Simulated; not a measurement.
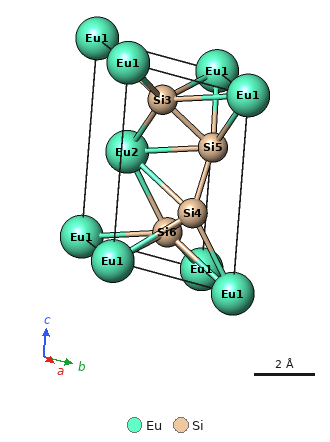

Fig. 1: The structure as given in the input (ball-and-stick view of the cell of the calculation, seen slightly off an axis; atoms are numbered from 1 in the order of the input). An atom can appear more than once, as a periodic image.

**Single-point calculation, with input and output: EuSi2**

EuSi2 (I4₁/amd, 6 atoms in the cell), computed with DFT PBE+U, scalar-relativistic, plane waves, PAW, Ueff = 6 eV on Eu f, spin-polarised.

The structure was built on a prototype by a generator; it need not be a known phase. It belongs to a series of runs on one base structure; here: bulk in the cell of the (0 0 1) plane. Figures and captions count atoms from 1; the log counts them from 0 in places.

## Input file
```yaml
crystal:
  lattice:
    - [4.3490804771, 0.0, 0.0]
    - [0.0, 4.3490804771, 0.0]
    - [2.1745402385, -2.1745402385, 6.861437384]
  atoms:
    - { symbol: Eu, position: [0.0, 0.0, 0.0], spin: 7.54 }
    - { symbol: Eu, position: [0.25, 0.25, 0.5], spin: 7.54 }
    - { symbol: Si, position: [0.5845909827, 0.4154090173, 0.8308180347] }
    - { symbol: Si, position: [0.8345909827, 0.6654090173, 0.3308180347] }
    - { symbol: Si, position: [0.6654090173, 0.8345909827, 0.6691819653] }
    - { symbol: Si, position: [0.4154090173, 0.5845909827, 0.1691819653] }
basis:
  ecutwfc: 420
kpoints:
  mp_grid: { grid: [6, 6, 4] }
hamiltonian:
  xc: pbe
  hubbard: { sites: [{ species: Eu, l: f, u_eff: 6.0 }] }
scf:
  occupations: { method: gaussian, width: 0.1 }
  lower_state_search: "off"
output:
  forces: true
  stress: true
  eigenvalues: true
  hubbard: { sites: [{ species: Eu, l: f }] }
  populations: true
magnetization:
  spin_polarized: true
checkpoint:
  read: start.run
  write: ck
  compress: false
  write_wavefunctions: false
  write_every: 100000
```

Launch command:
```bash
dft run input.yaml --threads 8 --pin off --max-ram 14336MiB --backend cpu --events-out ev --progress --plain --runs-dir out
```

## What the program printed
```
Warning: crystal.symmetry: narrowed to the stabiliser of the k-point mesh — unitary ops 16 → 4; excluded 12 operations that carry a point of the 6×6×4 mesh (shift [0, 0, 0]) off the mesh (the run samples exactly the mesh kpoints.mp_grid names, as under crystal.symmetry.detect: false, and its converged state has the mesh's symmetry, not the crystal's; ε∞, the Born charges and the force constants of a linear response (`dielectric:` by the response, `phonons.method: dfpt`) are averaged over those of the crystal's operations that the state keeps within a tolerance, where `mesh_tensors`, `unaveraged_element` or `gamma_mean_max_change_ev_ang2` stands beside them; a row that `dielectric.field_direction` solves alone is averaged likewise, with nothing beside; a Γ-centred mesh of equal divisions is mapped onto itself by every operation and keeps the whole group, as does a half-shifted one under kpoints.further_shifts: images)
Eu: projections on atomic orbitals take those of the free atom [Kr 4d10] 4f7 5s2 5p6 5d0 6s2, of charge +0.00 (hamiltonian.pseudopotentials.projection_atoms); the dataset's partial waves leave at most 1.0e-3 of an orbital's norm unspanned inside its sphere
Si: projections on atomic orbitals take those of the free atom [Ne] 3s2 3p2, of charge +0.00 (hamiltonian.pseudopotentials.projection_atoms); the dataset's partial waves leave at most 6.1e-8 of an orbital's norm unspanned inside its sphere
Engine: dft, aarch64-unknown-linux-gnu
Pseudopotentials: kind: paw
Pseudopotential: Eu, paw, valence charge 17, recommended cutoff 420 eV (normal), Eu.paw
Pseudopotential: Si, paw, valence charge 4, recommended cutoff 420 eV (normal), Si.paw
Functional definition: PBE
  parameter kappa = 0.804
  parameter beta = 0.06672455060314922
  exchange = pbe_x(kappa = kappa, mu = beta*pi^2/3)
  correlation = pbe_c(beta = beta)
Crystal: 6 atoms, lattice volume = 129.781 Å³
Basis set: ecut = 420 eV, 2519 PW (Γ), exchange–correlation on 60×60×108 points (8 copies of the dense FFT grid, shifted against one another)
Bands: 40, of which v1, the nominal top of the filled ones, is band 25 counted from 1 (24 counted from 0)
Symmetry: 4 space group operations
k-points: 47 of 144
Non-local potential: Eu, projectors of the file, l = 0: 3, l = 1: 2, l = 2: 2, l = 3: 3
Non-local potential: Si, projectors of the file, l = 0: 2, l = 1: 2, l = 2: 2
PAW form: soft (Blöchl's): semilocal exchange-correlation on the pseudo side does not see the compensation charge
PAW one-centre angular grid: Eu, 590 points (default); XC on 64 Gauss nodes
PAW one-centre angular grid: Si, 110 points (default); XC on 64 Gauss nodes
Initial density: read from a saved state, or passed on in memory by an earlier SCF of this step, an earlier step, the calling program or the single point that the run made first
Starting moments: Σ|m| = 15.08 μB on 2 of 6 sites; this step starts from the density that it was given
Initial wavefunctions: pseudopotential atomic-orbital guess
Functional: x = pbe(κ = 0.804, μ = 0.2195149727645171), c = pbe(β = 0.06672455060314922)
iter 1 solved again at ethr=9.54e-6 eV; its pass at ethr=3.10e-3 eV (dr2=4.77e-3 eV) is discarded
SCF iter   1: F=—  HF=-20078.486012 eV  |F-HF|=—  |Δ(HF+E_count)|=         —  Δρ=9.52e-4 (↑9.52e-4 ↓8.99e-4)  dr2=4.90e-3  dr2_m=2.07e-4  M=13.977 μB ∫|m|=14.236 μB  β_m=0.30  ethr=9.54e-6  ⟨swp⟩=3.3  Hψ=29551  notcnv=0
preconditioner: auto → Kerker (q_TF=auto, 2.327 Å⁻¹)  [metal: Δε(μ)=0.084 eV  Ē_g=11.987 eV  σ=0.100 eV  W_gap=0.44  n_scr=32 (ndim 8)  ℏωp=22.1 eV  f_vac=0.000  D(μ)=1.23/eV (n_scr^D=2)]
spin=Collinear: Kerker preconditioning applied to the charge; magnetization (m = ρ↑ − ρ↓) channel mixes plain (no charge-response kernel on spin).
SCF iter   2: F=—  HF=-20078.485564 eV  |F-HF|=—  |Δ(HF+E_count)|=   4.48e-4  Δρ=6.99e-4 (↑5.86e-4 ↓6.99e-4)  dr2=2.90e-3  dr2_m=6.72e-5  M=13.976 μB ∫|m|=14.237 μB  β_m=0.59  ethr=9.54e-6  ⟨swp⟩=1.0  Hψ=3762  notcnv=0
SCF iter   3: F=—  HF=-20078.485115 eV  |F-HF|=—  |Δ(HF+E_count)|=   4.50e-4  Δρ=4.80e-4 (↑4.80e-4 ↓2.40e-4)  dr2=6.06e-4  dr2_m=5.67e-5  M=13.971 μB ∫|m|=14.235 μB  β_m=0.52  ethr=5.79e-6  ⟨swp⟩=2.0  Hψ=4997  notcnv=0
SCF iter   4: F=—  HF=-20078.484953 eV  |F-HF|=—  |Δ(HF+E_count)|=   1.62e-4  Δρ=8.45e-5 (↑8.45e-5 ↓8.05e-5)  dr2=4.50e-5  dr2_m=1.26e-6  M=13.970 μB ∫|m|=14.236 μB  β_m=0.76  ethr=1.21e-6  ⟨swp⟩=2.5  Hψ=5999  notcnv=0
SCF iter   5: F=—  HF=-20078.484954 eV  |F-HF|=—  |Δ(HF+E_count)|=   1.45e-6  Δρ=1.46e-5 (↑1.46e-5 ↓1.39e-5)  dr2=1.67e-6  dr2_m=1.24e-8  M=13.970 μB ∫|m|=14.236 μB  β_m=0.88  ethr=9.01e-8  ⟨swp⟩=2.4  Hψ=5484  notcnv=0
SCF iter   6: F=—  HF=-20078.484954 eV  |F-HF|=—  |Δ(HF+E_count)|=   1.71e-7  Δρ=9.47e-6 (↑9.47e-6 ↓4.38e-6)  dr2=1.54e-7  dr2_m=2.30e-8  M=13.970 μB ∫|m|=14.236 μB  β_m=0.94  ethr=3.33e-9  ⟨swp⟩=2.5  Hψ=6119  notcnv=0
SCF iter   7: F=-20078.484954 eV  HF=-20078.484954 eV  |F-HF|=1.22e-9  |Δ(HF+E_count)|=   4.55e-8  Δρ=1.11e-6 (↑8.89e-7 ↓1.11e-6)  dr2=7.79e-9  dr2_m=6.69e-11  M=13.970 μB ∫|m|=14.236 μB  ethr=2.00e-10  ⟨swp⟩=8.2  Hψ=17364  notcnv=0
SCF 1 converged in 7 iterations: F = -20078.484954 eV  dr2 = 7.79e-9
  greatest PAW one-centre occupation: 1.000 electrons in one spin orbital (limit 2), on the Eu atom at site 1 (counted from 0), in its partial waves of l = 0
SCF converged after 7 iterations
Magnetization: 13.9700 μB (31.9850 up, 18.0150 down)
Absolute magnetization: 14.2362 μB (∫|ρ↑−ρ↓|, with the PAW one-centre terms)
Spin contamination: 0.0694 ħ² per cell (⟨S²⟩ above its minimum at these occupations)
Per-site moments (μB) at R_I (Å): [(6.857505756960324, 1.2966557628767779), (6.857505756960323, 1.2966557628767779), (-0.02241539660293812, 0.957685955661609), (-0.022415396602937593, 0.957685955661609), (-0.022415396602938276, 0.957685955661609), (-0.022415396602938294, 0.957685955661609)]
Free energy (F): -20078.484954 eV
Harris-Foulkes:  -20078.484954 eV  (|F-HF|=1.22e-9)
Internal energy: -20078.478961 eV  (E = F + TS)
E sigma→0 (E₀):  -20078.481958 eV
Entropy (-TS):   -0.005994 eV (-0.999 meV/atom)
Fermi energy:    10.165364 eV
--- Per-component energies (eV) ---
  E_band       = 23.591569
  E_kinetic    = 868.637069
  E_local      = -4343.636291  (includes V_loc(G=0)·N_el)
  E_nonlocal   = 1052.750238
  E_hartree    = 1769.793168
  E_xc         = -577.917325
  E_vxc        = -596.522908  (∫ρ·V_xc dr)
  E_hubbard    = 0.484876  (on-site DFT+U / exact-exchange correction)
  E_vhub       = -40.683109  (the Hubbard potential's part of the band-sum identity)
  E_paw        = -14828.645129  (= ΣΔE_a)
  E_vpaw       = -456.543942  (= ΣTr[D̂ρ^β])
  E_aug_tail   = 0.000024  (compensation charges beyond the density's cutoff)
  E_ewald      = -4019.945591
  E_smearing   = -0.005994  (= −TS)
  E_closure    = 0.000000  (closes the sum)
  Σ components = -20078.484954   (vs F -20078.484954, Δ=0.00e0)
--- Forces (eV/Å), atoms counted from 1 ---
  atom   1  Eu    -0.00055848    -0.00055848     0.00000000
  atom   2  Eu     0.00055848     0.00055848    -0.00000000
  atom   3  Si     0.01099094     0.00956217     0.02775260
  atom   4  Si    -0.00956217    -0.01099094     0.02775260
  atom   5  Si    -0.01099094    -0.00956217    -0.02775260
  atom   6  Si     0.00956217     0.01099094    -0.02775260
  max |Σ_I F_I| component: 2.78e-17 eV/Å
--- Stress (GPa, compression-positive) ---
       -0.123902       0.021711      -0.025012
        0.021711      -0.123902       0.025012
       -0.025012       0.025012       0.150280
  P = ⅓ Tr σ = -0.0325 GPa (-0.325 kbar)
--- Band table (eV; the first three rows and the last of 94) ---
  k-point 0 ↑: bands = ["-29.9518", "-29.9375", "-9.0081", "-8.8311", "-8.8307", "-8.8167", "-8.8163", "-8.7148", "-0.9936", "1.5502", "2.2496", "6.7640", "6.7644", "7.8039", "7.8213", "7.8215", "7.9090", "7.9925", "8.3070", "8.3077", "8.3097", "8.3405", "8.3415", "8.3919", "8.4023", "8.4272", "8.4424", "8.5539", "8.5540", "8.8650", "8.8651", "9.9386", "10.2699", "11.4025", "11.9608", "12.4157", "12.9979", "12.9979", "13.0321", "13.0325"]
  k-point 1 ↑: bands = ["-29.9497", "-29.9396", "-8.9675", "-8.8486", "-8.8485", "-8.7988", "-8.7987", "-8.7603", "-0.7888", "0.6800", "3.3515", "6.5758", "6.7613", "6.7615", "7.9104", "7.9104", "8.0113", "8.2916", "8.2930", "8.2933", "8.3255", "8.3371", "8.3374", "8.3545", "8.3869", "8.4084", "8.4279", "8.5102", "8.5102", "8.8380", "8.8380", "9.2091", "11.2024", "11.7455", "11.9488", "11.9489", "12.5813", "12.8777", "13.6322", "13.6965"]
  k-point 2 ↑: bands = ["-29.9446", "-29.9446", "-8.8663", "-8.8663", "-8.8581", "-8.8581", "-8.7892", "-8.7892", "-0.2062", "-0.2062", "4.9257", "4.9257", "6.7585", "6.7585", "8.0578", "8.0578", "8.1040", "8.1040", "8.2054", "8.2054", "8.3655", "8.3655", "8.3856", "8.3856", "8.3975", "8.3975", "8.4266", "8.4266", "8.6650", "8.6650", "8.8145", "8.8145", "11.5616", "11.5616", "12.1991", "12.1991", "13.0375", "13.0375", "13.2198", "13.2198"]
  k-point 46 ↓: bands = ["-26.8319", "-26.8319", "-6.7179", "-6.7179", "-6.6741", "-6.6741", "-6.4801", "-6.4801", "0.8804", "0.8804", "3.2114", "3.2114", "6.5414", "6.5414", "7.9511", "7.9511", "8.5922", "8.5922", "11.9461", "11.9461", "13.6776", "13.6776", "15.2854", "15.2854", "15.6057", "15.6057", "15.7035", "15.7035", "16.4895", "16.4895", "16.8056", "16.8056", "17.4309", "17.4309", "17.8781", "17.8781", "18.1337", "18.1337", "18.6178", "18.6178"]
Occupation matrices written to [file]
--- Löwdin populations: 6 sites ---
  site symbol       q [e]    m [muB]
     0     Eu     16.9851     7.0748
     1     Eu     16.9851     7.0748
     2     Si      3.9591    -0.0463
     3     Si      3.9591    -0.0463
     4     Si      3.9591    -0.0463
     5     Si      3.9591    -0.0463
  spilling = 0.003867 (of n_electrons = 50.000000)
--- Occupation matrices: 2 shells (run DFT+U table (all-electron-ortho-atomic); ε = 1.99e-4) ---
  Eu0 f_4F: site group D2d (-42m)
  Eu0 f_4F up     Tr n = 6.9303  λ = 0.987 0.987 0.987 0.990 0.991 0.994 0.994  [2× x(x2-3y2) 0.28 E(0.98) | xyz 0.96 A2(0.96) | z(x2-y2) 1.00 A1(1.00) | z3 1.00 B2(1.00) | 2× xz2 0.28 E(1.00)]
  Eu0 f_4F dn     Tr n = 0.0119  λ = 0.001 0.001 0.001 0.002 0.002 0.002 0.003  [3× z3 0.33 E(0.67) | 3× z(x2-y2) 0.33 E(0.67) | xyz 1.00 A2(1.00)]
  Eu1 f_4F: site group D2d (-42m)
  Eu1 f_4F up     Tr n = 6.9303  λ = 0.987 0.987 0.987 0.990 0.991 0.994 0.994  [2× x(x2-3y2) 0.28 E(0.98) | xyz 0.96 A2(0.96) | z(x2-y2) 1.00 A1(1.00) | z3 1.00 B2(1.00) | 2× xz2 0.28 E(1.00)]
  Eu1 f_4F dn     Tr n = 0.0119  λ = 0.001 0.001 0.001 0.002 0.002 0.002 0.003  [3× z3 0.33 E(0.67) | 3× z(x2-y2) 0.33 E(0.67) | xyz 1.00 A2(1.00)]
  Tr n, λ and their labels are of the run-group-symmetrised matrices; stabiliser: 4 of 32 elements of G0×{1,Θ} (closed), max defect 5.7e-15 at τ = 4.2e-5
```

## File populations.tsv
```
# site	symbol	l	j	q_up	q_dn
# orbitals = lowdin
# n_electrons = 50.000000
# spilling = 0.003867
# projection_atom_Eu: [Kr 4d10] 4f7 5s2 5p6 5d0 6s2
# projection_atom_Si: [Ne] 3s2 3p2
0	Eu	0_5S	-	0.971653	0.975894
0	Eu	0_6S	-	0.168953	0.151348
0	Eu	1_5P	-	2.988982	2.981364
0	Eu	2_5D	-	0.962770	0.830635
0	Eu	3_4F	-	6.937591	0.015935
1	Eu	0_5S	-	0.971653	0.975894
1	Eu	0_6S	-	0.168953	0.151348
1	Eu	1_5P	-	2.988982	2.981364
1	Eu	2_5D	-	0.962770	0.830635
1	Eu	3_4F	-	6.937591	0.015935
2	Si	0_3S	-	0.572066	0.586664
2	Si	1_3P	-	1.384351	1.416019
3	Si	0_3S	-	0.572066	0.586664
3	Si	1_3P	-	1.384351	1.416019
4	Si	0_3S	-	0.572066	0.586664
4	Si	1_3P	-	1.384351	1.416019
5	Si	0_3S	-	0.572066	0.586664
5	Si	1_3P	-	1.384351	1.416019
```

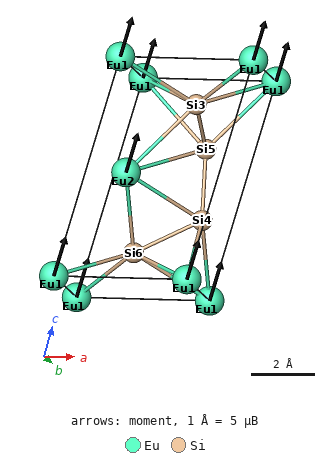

Fig. 2: Magnetic moments of the sites as black arrows (ball-and-stick view of the cell of the calculation, seen at an oblique angle; atoms are numbered from 1 in the order of the input); small moments hardly show. The run is collinear, so the axis drawn is arbitrary. Site moments: Eu1, Eu2 (6.86 μB). They are counted near the atoms and needn't add up to the moment of the cell.

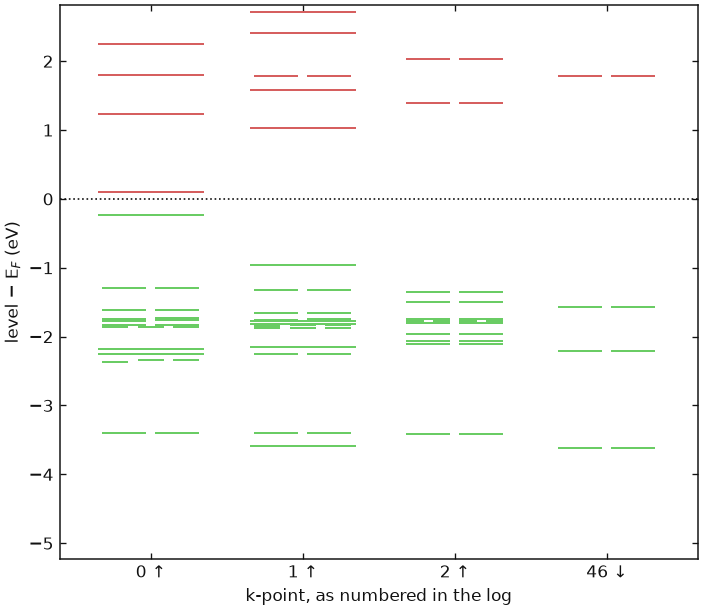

Fig. 3: Kohn–Sham levels near the Fermi level (dotted) at the few k-points that the log prints; levels within 0.02 eV of each other stand side by side. The system is metallic on the full mesh.

## Results in brief

| quantity | value |
| --- | --- |
| outcome | converged |
| space group (tolerance 0.01 Å) | I4₁/amd (141) |
| electrons treated | 50 |
| free energy | −20078.4850 eV |
| Fermi energy | 10.165 eV |
| gap on the k-point mesh | none (metallic) |
| net moment of the cell | 13.97 μB |
| integrated absolute moment | 14.24 μB |
| pressure | −0.03 GPa |
| largest force (length of the vector) | 0.031 eV/Å |
| hardware | 8 threads of Arm Neoverse N1, 16 GiB of memory available, shared host |
| wall time | 11 s (CPU time 78 s) |
| peak memory | 0.94 GiB |

## Remarks

The electronic state found may not be the lowest one. The program warns: the k-point mesh lowers the symmetry that the run can use. DFT+U on an f shell has many self-consistent states, and spin–orbit coupling is left out here.
